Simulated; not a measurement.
# Si(111) with Cl on 50 % of the top atoms and H on the rest: bands and core levels

What would XPS and angle-resolved spectra of Si(111) with Cl on 50 % of the top atoms and H on the rest look like?

Main program and level: unnamed code; DFT, PBE, plane-wave PAW, default files, scalar-relativistic.

### Step 1. The starting structure

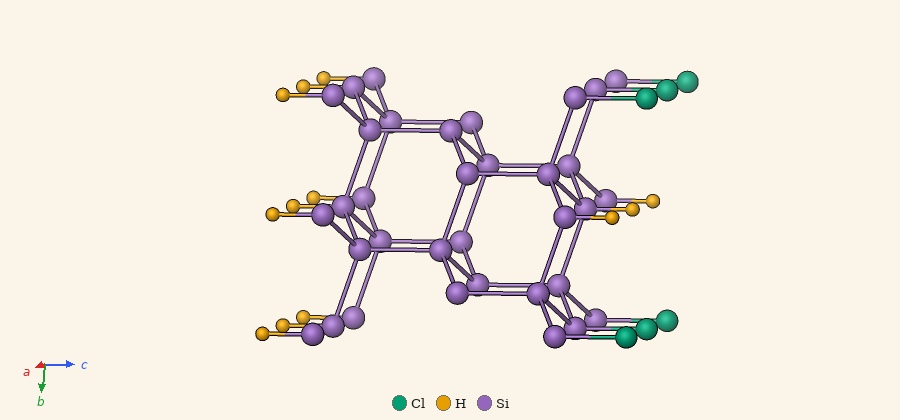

The starting structure, seen from the side, with the c axis across the page (chlorine teal, hydrogen orange, silicon purple). Some periodic images of atoms are drawn too.

The cell holds 32 atoms: 2 Cl, 6 H and 24 Si. Cell: a = 7.679 Å, b = 7.679 Å, c = 24.594 Å, α = 90.0°, β = 90.0°, γ = 60.0°. It derives from Si. How the cell was made: terminated face; group: Cl; share of top atoms: 0.5; rest: H; oxygen in back bonds: 0; lower face: H. Regions: ad, 4 atoms (2 Cl and 2 H); L1, 4 atoms (4 Si); L2, 4 atoms (4 Si); L3, 4 atoms (4 Si); mid, 4 atoms (4 Si); rest, 12 atoms (8 Si and 4 H). Vacuum lies along c.

### Step 2. Relaxation

The cut or typed positions aren't at rest, and spectra shift with geometry, so the relaxation comes first. 12 atoms are held to stand for the bulk. A dipole correction cancels the field between unlike faces.

Contents of input.yaml:

```yaml
crystal:
  lattice:
    - [7.6791796437, 0.0, 0.0]
    - [3.8395898218, 6.6503646517, 0.0]
    - [0.0, 0.0, 24.5937769138]
  atoms:
    - { symbol: Cl, position: [0.0, 0.0, 0.715375153] }
    - { symbol: Cl, position: [0.5, 0.0, 0.715375153] }
    - { symbol: H, position: [0.0, 0.5, 0.686506061] }
    - { symbol: H, position: [0.5, 0.5, 0.686506061] }
    - { symbol: Si, position: [0.0, 0.0, 0.630800912] }
    - { symbol: Si, position: [0.5, 0.0, 0.630800912] }
    - { symbol: Si, position: [0.0, 0.5, 0.630800912] }
    - { symbol: Si, position: [0.5, 0.5, 0.630800912] }
    - { symbol: Si, position: [0.833333333, 0.333333333, 0.598932973] }
    - { symbol: Si, position: [0.333333333, 0.333333333, 0.598932973] }
    - { symbol: Si, position: [0.833333333, 0.833333333, 0.598932973] }
    - { symbol: Si, position: [0.333333333, 0.833333333, 0.598932973] }
    - { symbol: Si, position: [0.833333333, 0.333333333, 0.503329155] }
    - { symbol: Si, position: [0.333333333, 0.333333333, 0.503329155] }
    - { symbol: Si, position: [0.833333333, 0.833333333, 0.503329155] }
    - { symbol: Si, position: [0.333333333, 0.833333333, 0.503329155] }
    - { symbol: Si, position: [0.166666667, 0.166666667, 0.471461216] }
    - { symbol: Si, position: [0.666666667, 0.166666667, 0.471461216] }
    - { symbol: Si, position: [0.166666667, 0.666666667, 0.471461216] }
    - { symbol: Si, position: [0.666666667, 0.666666667, 0.471461216] }
    - { symbol: Si, position: [0.166666667, 0.166666667, 0.375857398] }
    - { symbol: Si, position: [0.666666667, 0.166666667, 0.375857398] }
    - { symbol: Si, position: [0.166666667, 0.666666667, 0.375857398] }
    - { symbol: Si, position: [0.666666667, 0.666666667, 0.375857398] }
    - { symbol: Si, position: [0.0, 0.0, 0.343989458] }
    - { symbol: Si, position: [0.5, 0.0, 0.343989458] }
    - { symbol: Si, position: [0.0, 0.5, 0.343989458] }
    - { symbol: Si, position: [0.5, 0.5, 0.343989458] }
    - { symbol: H, position: [0.0, 0.0, 0.284624847] }
    - { symbol: H, position: [0.5, 0.0, 0.284624847] }
    - { symbol: H, position: [0.0, 0.5, 0.284624847] }
    - { symbol: H, position: [0.5, 0.5, 0.284624847] }
kpoints:
  mp_grid: { grid: [3, 3, 1] }
scf:
  occupations: { method: fermi_dirac, width: 0.02 }
  n_extra_bands: 23
hamiltonian:
  xc: pbe
  pseudopotentials: { kind: paw }
output:
  forces: true
  write_potential: true
  volumetric_format: []
efield:
  axis: 3
  dipole_correction: true
relax:
  f_tol: 0.03
  max_steps: 70
  constraints: [{ sites: [20, 21, 22, 23, 24, 25, 26, 27, 28, 29, 30, 31] }]
```

Command:

```console
$ dft run input.yaml --threads 4 --pin off --max-ram 11264MiB --backend cpu --events-out ev --progress --plain --runs-dir out
```

Numbers of over 12 decimals in the logs are rounded to 6 here.

Output:

```text
scf.n_extra_bands = 23 over 58 filled bands (N_el = 116.0): the run solves 81 bands
Engine: dft, aarch64-unknown-linux-gnu
Pseudopotentials: kind: paw
Pseudopotential: Cl, paw, valence charge 7, recommended cutoff 420 eV (normal), Cl.paw
Pseudopotential: H, paw, valence charge 1, recommended cutoff 420 eV (normal), H.paw
Pseudopotential: Si, paw, valence charge 4, recommended cutoff 420 eV (normal), Si.paw
Functional definition: PBE
  parameter kappa = 0.804
  parameter beta = 0.066725
  exchange = pbe_x(kappa = kappa, mu = beta*pi^2/3)
  correlation = pbe_c(beta = beta)
Crystal: 32 atoms, lattice volume = 1255.988 Å³
Basis set: ecut = 420 eV, 24521 PW (Γ), exchange–correlation on 108×108×360 points (8 copies of the dense FFT grid, shifted against one another)
Bands: 81, of which v1, the nominal top of the filled ones, is band 58 counted from 1 (57 counted from 0)
Symmetry: 4 space group operations
Space group: Pm (ITA 6), of the structure as read, at distance tolerance 1.1e-4 Å
k-points: 4 of 9 (time reversal used)
Non-local potential: Cl, projectors of the file, l = 0: 2, l = 1: 2, l = 2: 2
Non-local potential: H, projectors of the file, l = 0: 2, l = 1: 1
Non-local potential: Si, projectors of the file, l = 0: 2, l = 1: 2, l = 2: 2
PAW form: soft (Blöchl's): semilocal exchange-correlation on the pseudo side does not see the compensation charge
PAW one-centre angular grid: Cl, 110 points (default); XC on 64 Gauss nodes
PAW one-centre angular grid: H, 110 points (default); XC on 64 Gauss nodes
PAW one-centre angular grid: Si, 110 points (default); XC on 64 Gauss nodes
Initial density: superposition of atomic densities (neutral atoms: chi_scale 0, normalization atom), corrected by the library's trained network
Initial wavefunctions: pseudopotential atomic-orbital guess
Functional: x = pbe(κ = 0.804, μ = 0.219515), c = pbe(β = 0.066725)
SCF iter   1: F=—  HF=-17515.467126 eV  |F-HF|=—  |Δ(HF+E_count)|=         —  Δρ=1.91e-3  dr2=5.31e-1  ethr=1.77e-3  p=-0.209 e·Å  D=-3.01e-2 V/Å  ΔV_dip=0.74 eV  dr2_dipole=3.19e-3  V_vac-E_F(+/−)=4.46/3.72 eV  ⟨swp⟩=8.2  Hψ=1796  notcnv=0  defer=17
efield: sawtooth ramp at fractional position 0.9500 (placed from the atoms, in the widest stretch of the axis that holds none; the zero of the levels goes with the place), width 0.1000; the density the first Hamiltonian is built on has a dipole p = -0.209 e·Å; the dipole correction subtracts the counter field D = -3.01e-2 V/Å, which shifts the + side's vacuum level by +0.74 eV against the − side's; the planar-averaged density in the ramp window peaks in size at 2.6e-5 e/Å³
preconditioner: auto → Resta (q_TF=auto, 1.834 Å⁻¹)  ε∞=3.0  [insulator: Δε(μ)=1.097 eV  Ē_g=7.837 eV  σ=0.020 eV  W_gap=1.00  n_scr=134 (ndim 8)  ℏωp=11.1 eV  f_vac=0.496  D(μ)=0.00/eV (n_scr^D=0)  ε∞_Penn≈3.0  vacuum switching on, ρ_ref=4.5e-3 e/Å³]
SCF iter   2: F=—  HF=-17515.389367 eV  |F-HF|=—  |Δ(HF+E_count)|=   7.78e-2  Δρ=8.46e-4  dr2=2.54e-2  ethr=4.58e-4  p=-0.183 e·Å  D=-2.64e-2 V/Å  ΔV_dip=0.65 eV  dr2_dipole=2.05e-3  V_vac-E_F(+/−)=4.80/4.15 eV  ⟨swp⟩=3.8  Hψ=493  notcnv=0  defer=54
SCF iter   3: F=—  HF=-17515.387779 eV  |F-HF|=—  |Δ(HF+E_count)|=   1.59e-3  Δρ=4.04e-4  dr2=3.59e-3  ethr=2.19e-5  p=-0.209 e·Å  D=-3.01e-2 V/Å  ΔV_dip=0.74 eV  dr2_dipole=1.93e-4  V_vac-E_F(+/−)=4.82/4.08 eV  ⟨swp⟩=3.0  Hψ=461  notcnv=0  defer=54
SCF iter   4: F=—  HF=-17515.388524 eV  |F-HF|=—  |Δ(HF+E_count)|=   7.45e-4  Δρ=1.61e-4  dr2=1.64e-3  ethr=3.09e-6  p=-0.198 e·Å  D=-2.85e-2 V/Å  ΔV_dip=0.70 eV  dr2_dipole=5.60e-4  V_vac-E_F(+/−)=4.83/4.13 eV  ⟨swp⟩=2.0  Hψ=533  notcnv=0  defer=54
SCF iter   5: F=—  HF=-17515.388598 eV  |F-HF|=—  |Δ(HF+E_count)|=   7.44e-5  Δρ=5.03e-5  dr2=6.85e-5  ethr=1.42e-6  p=-0.209 e·Å  D=-3.02e-2 V/Å  ΔV_dip=0.74 eV  dr2_dipole=9.70e-6  V_vac-E_F(+/−)=4.87/4.13 eV  ⟨swp⟩=2.0  Hψ=416  notcnv=0  defer=54
SCF iter   6: F=-17515.388608 eV  HF=-17515.388606 eV  |F-HF|=2.65e-6  |Δ(HF+E_count)|=   7.51e-6  Δρ=2.05e-5  dr2=6.73e-6  ethr=1.94e-8  p=-0.208 e·Å  D=-2.99e-2 V/Å  ΔV_dip=0.74 eV  dr2_dipole=2.81e-7  V_vac-E_F(+/−)=4.87/4.14 eV  ⟨swp⟩=12.0  Hψ=3152  notcnv=0
SCF 1 converged in 6 iterations: F = -17515.388608 eV  dr2 = 6.73e-6
  greatest PAW one-centre occupation: 0.910 electrons in one spin orbital (limit 2), on the Cl atom at site 1 (counted from 0), in its partial waves of l = 0
relax step   1: F+E_penalty+E_count = -17515.38860842 eV  Δ(F+E_penalty+E_count) = +0.000e0 eV  max|allowed force component| = 2.838e0 eV/Å  Δτ_max = 0.0000 Å  (6 SCF iters, dr2 threshold 2.25e-5 eV, accepted)
Initial density: handed on by an earlier stage of this run
Initial wavefunctions: those handed on with the density
iter 1 solved again at ethr=1.20e-4 eV; its pass at ethr=3.10e-3 eV (dr2=1.39e-1 eV) is discarded
SCF iter   1: F=—  HF=-17515.713072 eV  |F-HF|=—  |Δ(HF+E_count)|=         —  Δρ=3.99e-3  dr2=1.39e-1  ethr=1.20e-4  p=-0.208 e·Å  D=-2.99e-2 V/Å  ΔV_dip=0.74 eV  dr2_dipole=1.50e-3  V_vac-E_F(+/−)=4.84/4.11 eV  ⟨swp⟩=1.8  Hψ=1104  notcnv=0  defer=56
efield: sawtooth ramp at fractional position 0.9500 (handed on by an earlier solve), width 0.1000; the density the first Hamiltonian is built on has a dipole p = -0.208 e·Å; the dipole correction subtracts the counter field D = -2.99e-2 V/Å, which shifts the + side's vacuum level by +0.74 eV against the − side's; the planar-averaged density in the ramp window peaks in size at 1.2e-6 e/Å³
preconditioner: auto → Resta (q_TF=auto, 1.834 Å⁻¹)  ε∞=2.9  [insulator: Δε(μ)=1.064 eV  Ē_g=8.166 eV  σ=0.020 eV  W_gap=1.00  n_scr=134 (ndim 8)  ℏωp=11.3 eV  f_vac=0.491  D(μ)=0.00/eV (n_scr^D=0)  ε∞_Penn≈2.9  vacuum switching on, ρ_ref=4.8e-3 e/Å³]
SCF iter   2: F=—  HF=-17515.686004 eV  |F-HF|=—  |Δ(HF+E_count)|=   2.71e-2  Δρ=1.90e-3  dr2=2.83e-2  ethr=1.20e-4  p=-0.234 e·Å  D=-3.38e-2 V/Å  ΔV_dip=0.83 eV  dr2_dipole=2.68e-4  V_vac-E_F(+/−)=4.93/4.10 eV  ⟨swp⟩=2.0  Hψ=380  notcnv=0  defer=56
SCF iter   3: F=—  HF=-17515.681663 eV  |F-HF|=—  |Δ(HF+E_count)|=   4.34e-3  Δρ=4.03e-4  dr2=8.78e-3  ethr=2.44e-5  p=-0.202 e·Å  D=-2.91e-2 V/Å  ΔV_dip=0.72 eV  dr2_dipole=3.85e-3  V_vac-E_F(+/−)=4.85/4.13 eV  ⟨swp⟩=3.0  Hψ=529  notcnv=0  defer=59
SCF iter   4: F=—  HF=-17515.680438 eV  |F-HF|=—  |Δ(HF+E_count)|=   1.23e-3  Δρ=1.09e-4  dr2=5.79e-4  ethr=7.57e-6  p=-0.232 e·Å  D=-3.34e-2 V/Å  ΔV_dip=0.82 eV  dr2_dipole=2.98e-4  V_vac-E_F(+/−)=4.92/4.09 eV  ⟨swp⟩=2.8  Hψ=407  notcnv=0  defer=59
[...]
SCF iter   3: F=—  HF=-17515.738653 eV  |F-HF|=—  |Δ(HF+E_count)|=   1.28e-5  Δρ=3.85e-5  dr2=8.99e-5  ethr=1.40e-7  p=-0.236 e·Å  D=-3.40e-2 V/Å  ΔV_dip=0.84 eV  dr2_dipole=4.60e-5  V_vac-E_F(+/−)=4.95/4.11 eV  ⟨swp⟩=2.0  Hψ=418  notcnv=0  defer=54
SCF iter   4: F=—  HF=-17515.738410 eV  |F-HF|=—  |Δ(HF+E_count)|=   2.44e-4  Δρ=1.28e-5  dr2=6.09e-6  ethr=7.75e-8  p=-0.233 e·Å  D=-3.35e-2 V/Å  ΔV_dip=0.82 eV  dr2_dipole=2.07e-6  V_vac-E_F(+/−)=4.94/4.11 eV  ⟨swp⟩=2.0  Hψ=356  notcnv=0  defer=54
SCF iter   5: F=—  HF=-17515.738409 eV  |F-HF|=—  |Δ(HF+E_count)|=   4.29e-7  Δρ=3.99e-6  dr2=2.72e-7  ethr=5.25e-9  p=-0.233 e·Å  D=-3.36e-2 V/Å  ΔV_dip=0.83 eV  dr2_dipole=1.31e-10  V_vac-E_F(+/−)=4.94/4.11 eV  ⟨swp⟩=2.0  Hψ=369  notcnv=0  defer=54
SCF iter   6: F=-17515.738409 eV  HF=-17515.738409 eV  |F-HF|=4.75e-9  |Δ(HF+E_count)|=   8.10e-8  Δρ=1.48e-6  dr2=5.49e-8  ethr=8.62e-11  p=-0.233 e·Å  D=-3.36e-2 V/Å  ΔV_dip=0.83 eV  dr2_dipole=6.52e-10  V_vac-E_F(+/−)=4.94/4.11 eV  ⟨swp⟩=10.0  Hψ=2360  notcnv=0
SCF 4 converged in 6 iterations: F = -17515.738409 eV  dr2 = 5.49e-8
relax step   4: F+E_penalty+E_count = -17515.73840940 eV  Δ(F+E_penalty+E_count) = -1.061e-3 eV  max|allowed force component| = 1.594e-2 eV/Å  Δτ_max = 0.0103 Å  (6 SCF iters, accepted)
NSCF: frozen V_eff on 4 k-points
the band table was solved once a step of the walk had ended and its energy, with any forces and stress, was formed, with the checks that follow a solve (2226 applications of the Hamiltonian). They found nothing against the state; the energy, forces and stress were not computed again (output.eigenvalues in the input reference)
WARN: The output density's exchange-correlation potential varies sharply where the density is thin. Do not read a vacuum level from v_tot or v_xc, or from such a field of the output density. On a cell that repeats whose density bears no net charge and no dipole along the vacuum's axis use v_es (v_loc + v_h of the components); under efield.dipole_correction with no amplitude use v_es + v_field, which holds any externa [...]
SCF converged after 6 iterations
Free energy (F): -17515.738409 eV
Harris-Foulkes:  -17515.738409 eV  (|F-HF|=4.75e-9)
Internal energy: -17515.738409 eV  (E = F + TS)
E sigma→0 (E₀):  -17515.738409 eV
Fermi energy:    0.171910 eV
Dipole field:    D = -0.033608 V/Å  (p = -0.233275 e·Å, saw-weighted, corrected)
Work function:   Φ+ = 4.9400 eV   Φ− = 4.1134 eV
Levels:          The Fermi level and band energies are counted from a zero that moves with the ramp; work functions are not
--- Per-component energies (eV) ---
  E_band       = -645.150355
  E_kinetic    = 1371.798130
  E_local      = -30139.838385  (includes V_loc(G=0)·N_el)
  E_nonlocal   = 689.946903
  E_hartree    = 14460.707307
  E_xc         = -1590.118045
  E_vxc        = -1431.633774  (∫ρ·V_xc dr)
  E_paw        = -13629.560679  (= ΣΔE_a)
  E_vpaw       = -57.983880  (= ΣTr[D̂ρ^β])
  E_aug_tail   = -0.007167  (compensation charges beyond the density's cutoff)
  E_efield     = 0.003920  (sawtooth field / dipole correction)
  E_vefield    = 1.173458  (∫n·V_field dr)
  E_ewald      = 11321.329607
  E_smearing   = -0.000000  (= −TS)
  E_closure    = 0.000000  (closes the sum)
  Σ components = -17515.738409   (vs F -17515.738409, Δ=0.00e0)
--- Forces (eV/Å), atoms counted from 1 ---
  atom   1  Cl     0.00000000    -0.00097928    -0.00252655
  atom   2  Cl     0.00000000    -0.00097928    -0.00252655
  atom   3  H     -0.00000000     0.00089960    -0.00104168
  atom   4  H     -0.00000000     0.00089960    -0.00104168
  atom   5  Si    -0.00000000     0.00163974     0.01593651
  atom   6  Si    -0.00000000     0.00163974     0.01593651
  atom   7  Si     0.00000000    -0.00014420    -0.00079821
  atom   8  Si     0.00000000    -0.00014420    -0.00079821
  atom   9  Si     0.00000000    -0.00220709    -0.00693096
  atom  10  Si     0.00000000    -0.00220709    -0.00693096
  atom  11  Si    -0.00000000     0.00216443    -0.00311143
  atom  12  Si    -0.00000000     0.00216443    -0.00311143
  atom  13  Si    -0.00000000     0.00094086     0.00171069
  atom  14  Si    -0.00000000     0.00094086     0.00171069
  atom  15  Si     0.00000000    -0.00265410    -0.00033712
  atom  16  Si     0.00000000    -0.00265410    -0.00033712
  atom  17  Si    -0.00000000     0.00109457    -0.00332115
  atom  18  Si    -0.00000000     0.00109457    -0.00332115
  atom  19  Si     0.00000000    -0.00078373    -0.00060517
  atom  20  Si     0.00000000    -0.00078373    -0.00060517
  atom  21  Si    -0.00000000     0.00287480    -0.06431223
  atom  22  Si    -0.00000000     0.00287480    -0.06431223
  atom  23  Si     0.00000000    -0.00292627    -0.08449584
  atom  24  Si     0.00000000    -0.00292627    -0.08449584
  atom  25  Si     0.00000000    -0.00207567     0.85396832
  atom  26  Si     0.00000000    -0.00207567     0.85396832
  atom  27  Si    -0.00000000     0.00180746     0.84789371
  atom  28  Si    -0.00000000     0.00180746     0.84789371
  atom  29  H     -0.00000000     0.00049526    -0.77576303
  atom  30  H     -0.00000000     0.00049526    -0.77576303
  atom  31  H      0.00000000    -0.00013167    -0.77624324
  atom  32  H      0.00000000    -0.00013167    -0.77624324
  max |Σ_I F_I| component: 4.53e-5 eV/Å
--- Band table (eV) ---
  k-point 0: bands = [... 54 lower, -0.8159, -0.7919, -0.3843, -0.3647, 0.7150, 0.7258, 0.7381, 1.2033, ... 19 higher]
  k-point 1: bands = [... 54 lower, -1.6742, -1.3938, -1.2408, -0.7488, 0.8682, 1.4761, 1.4875, 1.6691, ... 19 higher]
  k-point 2: bands = [... 54 lower, -1.6404, -1.3886, -1.2931, -0.7715, 0.8674, 1.4642, 1.5444, 1.6122, ... 19 higher]
  k-point 3: bands = [... 54 lower, -1.9979, -1.6631, -1.5817, -1.4943, 1.7699, 1.9741, 2.1870, 2.2286, ... 19 higher]
--- Relaxed structure (4 steps of the walk, 4 accepted, 0 SCFs on fresh bases) ---
  F+E_penalty+E_count = -17515.73840940 eV   max|allowed force component| = 1.594e-2 eV/Å
  atoms:
    - { symbol: Cl, position: [0.000194842, -0.000389684, 0.716187] }
    - { symbol: Cl, position: [0.500195, -0.000389684, 0.716187] }
    - { symbol: H, position: [-0.000271604, 0.500543, 0.693844] }
    - { symbol: H, position: [0.499728, 0.500543, 0.693844] }
    - { symbol: Si, position: [-0.000178717, 0.000357434, 0.631158] }
    - { symbol: Si, position: [0.499821, 0.000357434, 0.631158] }
    - { symbol: Si, position: [0.000296834, 0.499406, 0.632886] }
    - { symbol: Si, position: [0.500297, 0.499406, 0.632886] }
    - { symbol: Si, position: [0.832493, 0.335013, 0.600663] }
    - { symbol: Si, position: [0.332493, 0.335013, 0.600663] }
    - { symbol: Si, position: [0.834281, 0.831439, 0.600385] }
    - { symbol: Si, position: [0.334281, 0.831439, 0.600385] }
    - { symbol: Si, position: [0.833363, 0.333275, 0.504499] }
    - { symbol: Si, position: [0.333363, 0.333275, 0.504499] }
    - { symbol: Si, position: [0.833238, 0.833525, 0.504194] }
    - { symbol: Si, position: [0.333238, 0.833525, 0.504194] }
    - { symbol: Si, position: [0.166523, 0.166954, 0.471894] }
    - { symbol: Si, position: [0.666523, 0.166954, 0.471894] }
    - { symbol: Si, position: [0.166745, 0.666511, 0.471804] }
    - { symbol: Si, position: [0.666745, 0.666511, 0.471804] }
    - { symbol: Si, position: [0.166667, 0.166667, 0.375857] }
    - { symbol: Si, position: [0.666667, 0.166667, 0.375857] }
    - { symbol: Si, position: [0.166667, 0.666667, 0.375857] }
    - { symbol: Si, position: [0.666667, 0.666667, 0.375857] }
    - { symbol: Si, position: [0.0, 0.0, 0.343989] }
    - { symbol: Si, position: [0.500000, 0.0, 0.343989] }
    - { symbol: Si, position: [-2.7755575615628914e-17, 0.500000, 0.343989] }
    - { symbol: Si, position: [0.5, 0.500000, 0.343989] }
    - { symbol: H, position: [0.0, 0.0, 0.284625] }
    - { symbol: H, position: [0.500000, 0.0, 0.284625] }
    - { symbol: H, position: [-2.7755575615628914e-17, 0.500000, 0.284625] }
    - { symbol: H, position: [0.5, 0.500000, 0.284625] }
```

It took 39 s on 4 threads of Arm Neoverse V2, shared host; peak memory 2.2 GiB; 2.2 min of CPU time.

The steps of the relaxation:

| step | energy less that of the first step (eV) | largest force component (eV/Å) |
| --- | --- | --- |
| 1 | 0.0000 | 2.8382 |
| 2 | -0.2917 | 1.0817 |
| 3 | -0.3487 | 0.0957 |
| 4 | -0.3498 | 0.0159 |

Forces are held to the 4 operations that the run works with; a distortion that breaks them can't arise in this run.

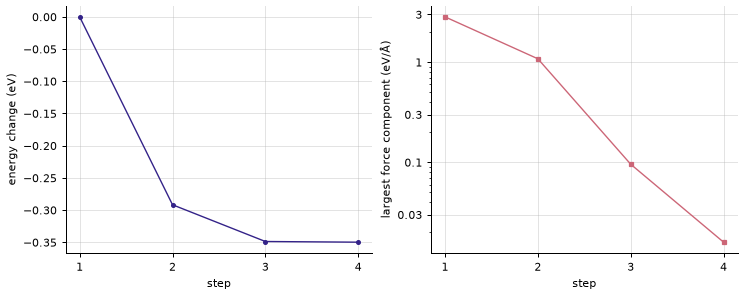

Energy and largest force along the relaxation.

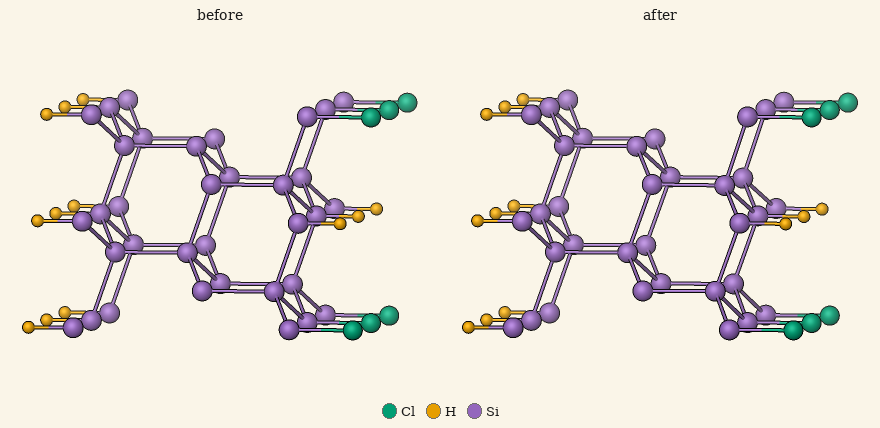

Before and after, at one scale.

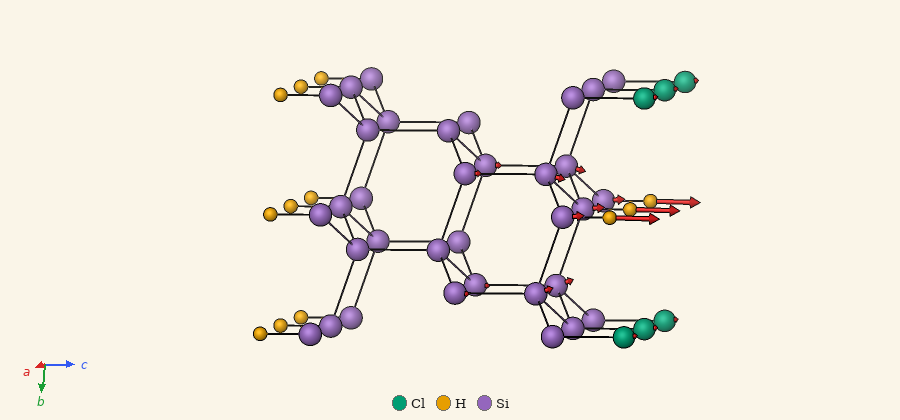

Displacements in the relaxation, exaggerated; the longest in the cell stands for 0.18 Å. Some periodic images of atoms are drawn too.

The atoms that moved most (Å):

```csv
atom,dx,dy,dz,length
H4,0.000,0.004,0.180,0.180
H3,0.000,0.004,0.180,0.180
Si7,0.000,-0.004,0.051,0.051
Si8,0.000,-0.004,0.051,0.051
Si10,0.000,0.011,0.043,0.044
Si9,0.000,0.011,0.043,0.044
Si12,0.000,-0.013,0.036,0.038
Si11,0.000,-0.013,0.036,0.038
```

This step gave:

* free energy: -17515.7384 eV
* Fermi energy: 0.1719 eV
* symmetry operations: 4
* gap on the k-mesh: 1.080 eV
* ionisation potential, upper face: 5.477 eV
* upper vacuum level less the lowest empty level (Kohn–Sham affinity): 4.397 eV
* ionisation potential, lower face: 4.650 eV

The relaxation ends 11 meV an atom lower, with a largest force component of 0.016 eV/Å on the free atoms.

[end of part 1 of 3]

[Logs are printed without paths, hosts, clocks, repeated set-up lines and the standing remarks that a program may print on its own settings, such as how far it seeks lower states.]

[Hosts, paths, dates, database ids (printed as entryN), source tags and the programs' standing remarks are cut or masked in the printed files.]

[Maps of the electrostatic potential energy from the program leave out the sawtooth potential of an applied field or a dipole correction, so their vacuum need not be flat; work functions include it.]
